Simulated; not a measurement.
Geometry relaxation of PtTeSe (part 1 of 2)

The run: geometry relaxation of PtTeSe (slab, 3 atoms in the cell). Method and program: DFT PBE+D3(BJ), scalar-relativistic, plane waves, PAW, no spin polarisation.

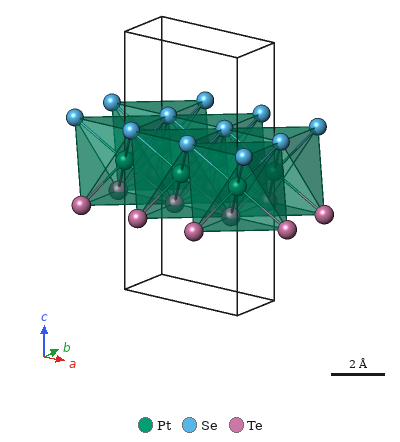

**Figure 1.** The structure as given in the input (polyhedral view of the 2 × 1 repeat of the cell, with the vacuum cut short, seen slightly off an axis; polyhedra are completed across the faces of the cell).

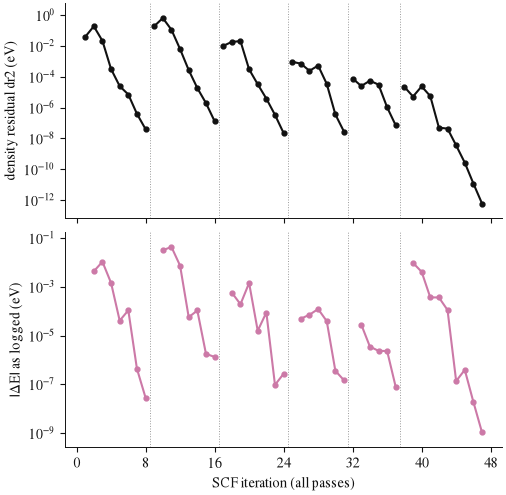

**Figure 2.** Convergence of the self-consistent field: density residual dr2 and size of the energy change against the SCF iteration. The dotted lines part the SCF passes of the relaxation: geometry steps, rejected trials and re-solves on a re-selected basis. The 6 passes take 6 to 10 iterations each, 47 in all.

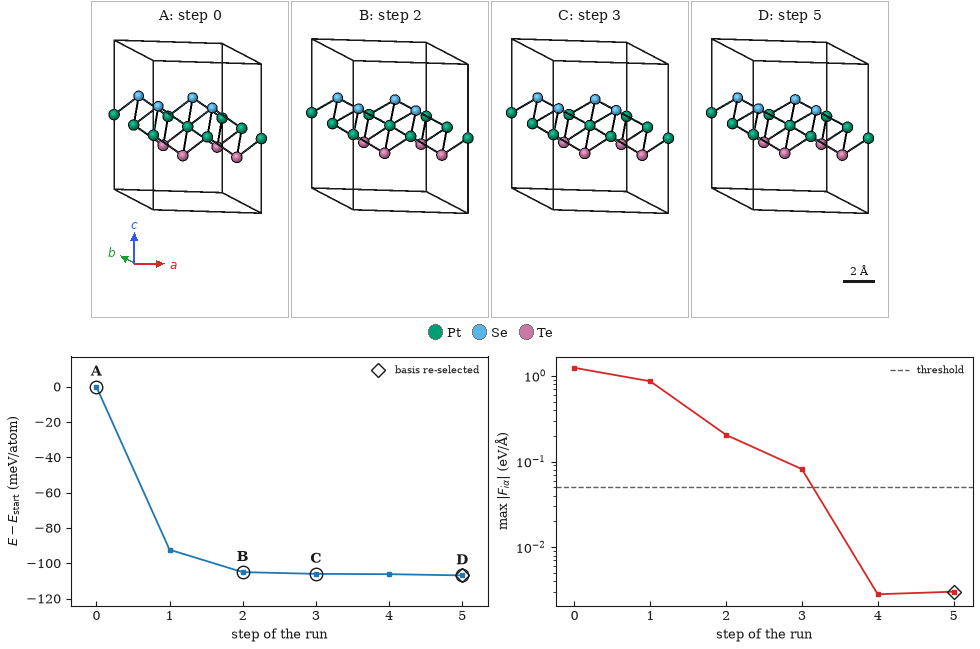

**Figure 3.** Frames of the relaxation (ball-and-stick view of the 2 × 2 repeat of the cell, with the vacuum cut short, seen slightly off an axis) above the curves, on which the letters mark them (the first geometry is step 0 here and step 1 in the log).

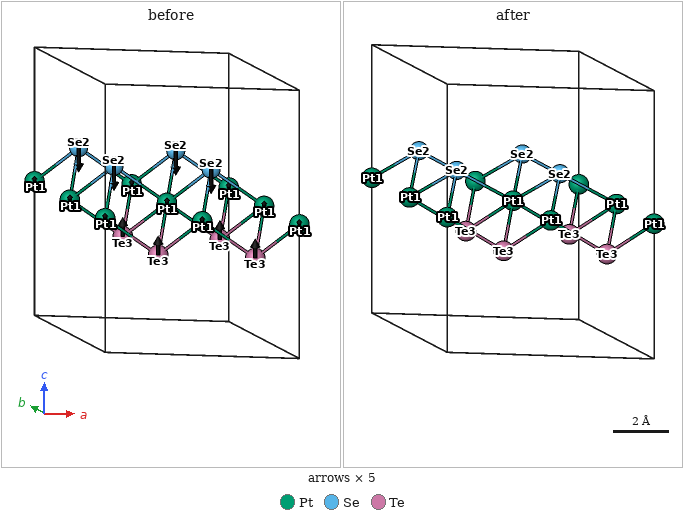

**Figure 4.** Before (left) and after (right) the relaxation, at one scale (ball-and-stick view of the 2 × 2 repeat of the cell, with the vacuum cut short, seen slightly off an axis). The black arrows give the displacements (without the part carried along by the change of the cell), magnified 5 times. After 4 geometry steps the energy has fallen by 106 meV per atom. Largest force component: 1.2 eV/Å at the start, 0.003 eV/Å at the end. Se2 moves most relative to the cell: 0.19 Å. Largest moves by element: Se 0.19 Å, Te 0.15 Å, Pt 0.04 Å. In the plane the drawn cell goes a 7.227 → 7.698 Å (+6.5 %), b 7.227 → 7.698 Å (+6.5 %). Among the contacts that change: Pt1–Te3 2.588 → 2.640 Å, Pt1–Se2 2.588 → 2.576 Å. Among the angles that change: Pt1–Se2–Pt1 88.5° → 96.7°, Se2–Pt1–Se2 88.5° → 96.7°, Se2–Pt1–Te3 91.5° → 84.8°. A last SCF at the same geometry on a re-selected plane-wave basis shifts the energy by −0.7 meV per atom. (Atoms are counted from 1 in the order of the input.)

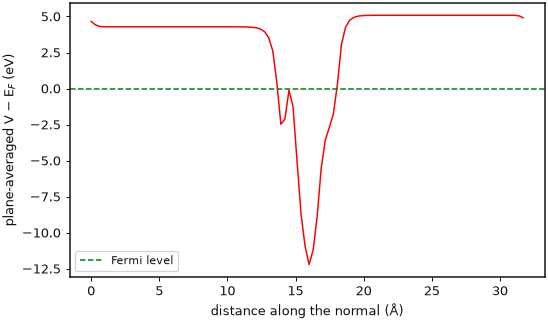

**Figure 5.** Plane average of the electrostatic potential energy of an electron across the cell, from the Fermi level. The vacuum level lies 5.08 eV above the Fermi level on the upper side and 4.28 eV on the lower.

The input and output of the run follow.

Input file
```yaml
crystal:
  lattice:
    - [3.61337856, 0.0, 0.0]
    - [-1.80668928, 3.1292776265, 0.0]
    - [0.0, 0.0, 32.0]
  atoms:
    - { symbol: Pt, position: [0.0, 0.0, 0.5] }
    - { symbol: Se, position: [0.3333333333, 0.6666666667, 0.5478863592] }
    - { symbol: Te, position: [0.6666666667, 0.3333333333, 0.4521136408] }
  periodic: [true, true, false]
basis:
  ecutwfc: 420
kpoints:
  mp_grid: { grid: [6, 6, 1] }
hamiltonian:
  xc: pbe
  dispersion: d3bj
scf:
  occupations: { method: gaussian, width: 0.1 }
output:
  forces: true
  stress: true
  eigenvalues: true
relax:
  adjacent_minimum: "off"
  f_tol: 0.05
  max_steps: 80
  cell: { stress_2d_tol: 0.02 }
```

Command:
```bash
dft run input.yaml --threads 1 --pin off --max-ram 3072MiB --backend cpu --events-out ev --progress --plain --runs-dir out
```

The program's output
```
Engine: dft, aarch64-unknown-linux-gnu
Pseudopotentials: kind: paw
Pseudopotential: Pt, paw, valence charge 18, recommended cutoff 420 eV (normal), Pt.paw
Pseudopotential: Se, paw, valence charge 16, recommended cutoff 420 eV (normal), Se.paw
Pseudopotential: Te, paw, valence charge 16, recommended cutoff 420 eV (normal), Te.paw
Functional definition: PBE
  parameter kappa = 0.804
  parameter beta = 0.06672455060314922
  exchange = pbe_x(kappa = kappa, mu = beta*pi^2/3)
  correlation = pbe_c(beta = beta)
Crystal: 3 atoms, lattice volume = 361.832 Å³
Basis set: ecut = 420 eV, 6971 PW (Γ), exchange–correlation on 50×50×432 points (8 copies of the dense FFT grid, shifted against one another)
Bands: 30, of which v1, the nominal top of the filled ones, is band 25 counted from 1 (24 counted from 0)
Symmetry: 6 space group operations
Space group: P3m1 (ITA 156), of the structure as read, at distance tolerance 7.1e-5 Å
k-points: 7 of 36 (time reversal used)
Non-local potential: Pt, projectors of the file, l = 0: 3, l = 1: 2, l = 2: 2, l = 3: 1
Non-local potential: Se, projectors of the file, l = 0: 2, l = 1: 2, l = 2: 3, l = 3: 1
Non-local potential: Te, projectors of the file, l = 0: 2, l = 1: 2, l = 2: 2, l = 3: 2
PAW form: soft (Blöchl's): semilocal exchange-correlation on the pseudo side does not see the compensation charge
PAW one-centre angular grid: Pt, 590 points (default); XC on 64 Gauss nodes
PAW one-centre angular grid: Se, 590 points (default); XC on 64 Gauss nodes
PAW one-centre angular grid: Te, 590 points (default); XC on 64 Gauss nodes
Initial density: superposition of atomic densities (neutral atoms: chi_scale 0, normalization atom), corrected by the library's trained network
Initial wavefunctions: pseudopotential atomic-orbital guess
Functional: x = pbe(κ = 0.804, μ = 0.2195149727645171), c = pbe(β = 0.06672455060314922)
SCF iter   1: F=—  HF=-24973.744690 eV  |F-HF|=—  |Δ(HF+E_count)|=         —  Δρ=2.78e-3  dr2=3.90e-2  ethr=1.77e-3  ⟨swp⟩=13.3  Hψ=1490  notcnv=0
preconditioner: auto → Resta (q_TF=auto, 1.962 Å⁻¹)  ε∞=2.1  [insulator: Δε(μ)=0.440 eV  Ē_g=8.847 eV  σ=0.100 eV  W_gap=1.00  n_scr=18 (ndim 8)  ℏωp=9.2 eV  f_vac=0.781  D(μ)=0.01/eV (n_scr^D=0)  ε∞_Penn≈2.1  vacuum switching on, ρ_ref=5.7e-3 e/Å³]
SCF iter   2: F=—  HF=-24973.749028 eV  |F-HF|=—  |Δ(HF+E_count)|=   4.34e-3  Δρ=2.44e-3  dr2=1.90e-1  ethr=7.80e-5  ⟨swp⟩=3.1  Hψ=464  notcnv=0  defer=4
preconditioner: auto → LDOS  [insulator: Δε(μ)=0.314 eV  Ē_g=8.859 eV  σ=0.100 eV  W_gap=0.97  n_scr=18 (ndim 8)  ℏωp=9.2 eV  f_vac=0.781  D(μ)=0.12/eV (n_scr^D=2)  ε∞_Penn≈2.1  β→1.0]
SCF iter   3: F=—  HF=-24973.738320 eV  |F-HF|=—  |Δ(HF+E_count)|=   1.07e-2  Δρ=7.97e-4  dr2=2.16e-2  ethr=7.80e-5  ⟨swp⟩=3.1  Hψ=361  notcnv=0  defer=4
SCF iter   4: F=—  HF=-24973.736871 eV  |F-HF|=—  |Δ(HF+E_count)|=   1.45e-3  Δρ=2.49e-4  dr2=3.20e-4  ethr=4.32e-5  ⟨swp⟩=2.9  Hψ=342  notcnv=0  defer=4
SCF iter   5: F=—  HF=-24973.736830 eV  |F-HF|=—  |Δ(HF+E_count)|=   4.10e-5  Δρ=6.43e-5  dr2=2.49e-5  ethr=6.41e-7  ⟨swp⟩=3.0  Hψ=338  notcnv=0  defer=4
SCF iter   6: F=—  HF=-24973.736939 eV  |F-HF|=—  |Δ(HF+E_count)|=   1.09e-4  Δρ=2.60e-5  dr2=7.13e-6  ethr=4.97e-8  ⟨swp⟩=3.0  Hψ=428  notcnv=0  defer=4
SCF iter   7: F=—  HF=-24973.736938 eV  |F-HF|=—  |Δ(HF+E_count)|=   4.35e-7  Δρ=9.81e-6  dr2=3.96e-7  ethr=1.43e-8  ⟨swp⟩=3.4  Hψ=398  notcnv=0  defer=4
SCF iter   8: F=-24973.736938 eV  HF=-24973.736938 eV  |F-HF|=2.70e-8  |Δ(HF+E_count)|=   2.82e-8  Δρ=2.42e-6  dr2=4.04e-8  ethr=2.00e-10  ⟨swp⟩=17.1  Hψ=1336  notcnv=0
SCF 1 converged in 8 iterations: F = -24973.736938 eV  dr2 = 4.04e-8
  greatest PAW one-centre occupation: 1.000 electrons in one spin orbital (limit 2), on the Pt atom at site 0 (counted from 0), in its partial waves of l = 0
relax step   1: F+E_penalty+E_count = -24973.73693849 eV  Δ(F+E_penalty+E_count) = +0.000e0 eV  max|allowed force component| = 1.241e0 eV/Å  Δτ_max = 0.0000 Å  P = +5.231 N/m  Ω = 361.832 Å³  fix = [c, alpha, beta]  reactions: c +0.000 N/m  (8 SCF iters, dr2 threshold 1.00e-7 eV, accepted)
Crystal: 3 atoms, lattice volume = 397.974 Å³
Basis set: ecut = 420 eV, 7799 PW (Γ), exchange–correlation on 50×50×432 points (8 copies of the dense FFT grid, shifted against one another)
Initial density: handed on by an earlier stage of this run
Initial wavefunctions: those handed on with the density
iter 1 solved again at ethr=3.77e-4 eV; its pass at ethr=3.10e-3 eV (dr2=1.88e-1 eV) is discarded
SCF iter   1: F=—  HF=-24974.032601 eV  |F-HF|=—  |Δ(HF+E_count)|=         —  Δρ=7.97e-3  dr2=1.92e-1  ethr=3.77e-4  ⟨swp⟩=2.0  Hψ=1588  notcnv=0
preconditioner: auto → Resta (q_TF=auto, 1.931 Å⁻¹)  ε∞=2.0  [insulator: Δε(μ)=0.605 eV  Ē_g=8.837 eV  σ=0.100 eV  W_gap=1.00  n_scr=36 (ndim 8)  ℏωp=8.7 eV  f_vac=0.792  D(μ)=0.00/eV (n_scr^D=0)  ε∞_Penn≈2.0  vacuum switching on, ρ_ref=5.7e-3 e/Å³]
SCF iter   2: F=—  HF=-24974.064499 eV  |F-HF|=—  |Δ(HF+E_count)|=   3.19e-2  Δρ=5.48e-3  dr2=6.51e-1  ethr=3.77e-4  ⟨swp⟩=3.4  Hψ=478  notcnv=0  defer=2  recentre
SCF iter   3: F=—  HF=-24974.021175 eV  |F-HF|=—  |Δ(HF+E_count)|=   4.33e-2  Δρ=5.08e-3  dr2=1.13e-1  ethr=3.77e-4  ⟨swp⟩=4.0  Hψ=404  notcnv=0  defer=4
SCF iter   4: F=—  HF=-24974.013767 eV  |F-HF|=—  |Δ(HF+E_count)|=   7.41e-3  Δρ=1.93e-3  dr2=6.28e-3  ethr=2.27e-4  ⟨swp⟩=2.4  Hψ=339  notcnv=0  defer=5
SCF iter   5: F=—  HF=-24974.013710 eV  |F-HF|=—  |Δ(HF+E_count)|=   5.68e-5  Δρ=3.15e-4  dr2=2.74e-4  ethr=1.26e-5  ⟨swp⟩=2.7  Hψ=333  notcnv=0  defer=5
SCF iter   6: F=—  HF=-24974.013817 eV  |F-HF|=—  |Δ(HF+E_count)|=   1.07e-4  Δρ=7.08e-5  dr2=1.86e-5  ethr=5.49e-7  ⟨swp⟩=3.4  Hψ=452  notcnv=0  defer=5
SCF iter   7: F=—  HF=-24974.013819 eV  |F-HF|=—  |Δ(HF+E_count)|=   1.79e-6  Δρ=2.65e-5  dr2=1.98e-6  ethr=3.72e-8  ⟨swp⟩=3.0  Hψ=406  notcnv=0  defer=5
SCF iter   8: F=-24974.013821 eV  HF=-24974.013820 eV  |F-HF|=1.79e-7  |Δ(HF+E_count)|=   1.33e-6  Δρ=7.06e-6  dr2=1.33e-7  ethr=6.00e-10  ⟨swp⟩=17.4  Hψ=1407  notcnv=0
SCF 2 converged in 8 iterations: F = -24974.013821 eV  dr2 = 1.33e-7
relax step   2: F+E_penalty+E_count = -24974.01382054 eV  Δ(F+E_penalty+E_count) = -2.769e-1 eV  max|allowed force component| = 8.642e-1 eV/Å  Δτ_max = 0.1845 Å  P = +1.484 N/m  Ω = 397.974 Å³  energy of the carried Pulay correction = -1.404e-3 eV  fix = [c, alpha, beta]  reactions: c +0.000 N/m  (8 SCF iters, dr2 threshold 3.00e-7 eV, accepted)
Crystal: 3 atoms, lattice volume = 407.283 Å³
Basis set: ecut = 420 eV, 7967 PW (Γ), exchange–correlation on 50×50×432 points (8 copies of the dense FFT grid, shifted against one another)
iter 1 solved again at ethr=2.05e-5 eV; its pass at ethr=3.10e-3 eV (dr2=1.02e-2 eV) is discarded
SCF iter   1: F=—  HF=-24974.052522 eV  |F-HF|=—  |Δ(HF+E_count)|=         —  Δρ=2.74e-3  dr2=1.02e-2  ethr=2.05e-5  ⟨swp⟩=2.7  Hψ=1469  notcnv=0
preconditioner: auto → Resta (q_TF=auto, 1.923 Å⁻¹)  ε∞=2.0  [insulator: Δε(μ)=0.954 eV  Ē_g=8.833 eV  σ=0.100 eV  W_gap=1.00  n_scr=36 (ndim 8)  ℏωp=8.6 eV  f_vac=0.794  D(μ)=0.00/eV (n_scr^D=0)  ε∞_Penn≈2.0  vacuum switching on, ρ_ref=5.7e-3 e/Å³]
SCF iter   2: F=—  HF=-24974.053099 eV  |F-HF|=—  |Δ(HF+E_count)|=   5.77e-4  Δρ=1.53e-3  dr2=1.84e-2  ethr=2.03e-5  ⟨swp⟩=2.6  Hψ=297  notcnv=0
SCF iter   3: F=—  HF=-24974.053292 eV  |F-HF|=—  |Δ(HF+E_count)|=   1.93e-4  Δρ=1.17e-3  dr2=2.08e-2  ethr=2.03e-5  ⟨swp⟩=3.0  Hψ=324  notcnv=0
SCF iter   4: F=—  HF=-24974.051856 eV  |F-HF|=—  |Δ(HF+E_count)|=   1.44e-3  Δρ=3.42e-4  dr2=3.06e-4  ethr=2.03e-5  ⟨swp⟩=2.0  Hψ=250  notcnv=0
SCF iter   5: F=—  HF=-24974.051872 eV  |F-HF|=—  |Δ(HF+E_count)|=   1.58e-5  Δρ=1.04e-4  dr2=3.29e-5  ethr=6.12e-7  ⟨swp⟩=3.1  Hψ=375  notcnv=0
SCF iter   6: F=—  HF=-24974.051960 eV  |F-HF|=—  |Δ(HF+E_count)|=   8.85e-5  Δρ=2.46e-5  dr2=3.86e-6  ethr=6.57e-8  ⟨swp⟩=3.1  Hψ=419  notcnv=0
SCF iter   7: F=—  HF=-24974.051960 eV  |F-HF|=—  |Δ(HF+E_count)|=   9.49e-8  Δρ=1.11e-5  dr2=3.41e-7  ethr=7.72e-9  ⟨swp⟩=3.4  Hψ=386  notcnv=0
SCF iter   8: F=-24974.051960 eV  HF=-24974.051960 eV  |F-HF|=1.08e-8  |Δ(HF+E_count)|=   2.71e-7  Δρ=2.42e-6  dr2=2.25e-8  ethr=6.00e-10  ⟨swp⟩=12.9  Hψ=1224  notcnv=0
SCF 3 converged in 8 iterations: F = -24974.051960 eV  dr2 = 2.25e-8
relax step   3: F+E_penalty+E_count = -24974.05196030 eV  Δ(F+E_penalty+E_count) = -3.814e-2 eV  max|allowed force component| = 2.046e-1 eV/Å  Δτ_max = 0.0496 Å  P = +0.753 N/m  Ω = 407.283 Å³  energy of the carried Pulay correction = -1.744e-3 eV  fix = [c, alpha, beta]  reactions: c +0.000 N/m  (8 SCF iters, dr2 threshold 3.00e-7 eV, accepted)
Crystal: 3 atoms, lattice volume = 410.484 Å³
Basis set: ecut = 420 eV, 8027 PW (Γ), exchange–correlation on 50×50×432 points (8 copies of the dense FFT grid, shifted against one another)
iter 1 solved again at ethr=1.71e-6 eV; its pass at ethr=3.10e-3 eV (dr2=8.55e-4 eV) is discarded
```

Run time: a run of the PBE+D3(BJ) cell relaxation behind this (3 atoms in its input) needed 41 s on one thread of Intel Xeon Platinum 8488C (Sapphire Rapids), with a peak memory of 0.62 GiB. The host was shared, and the program was a development build.
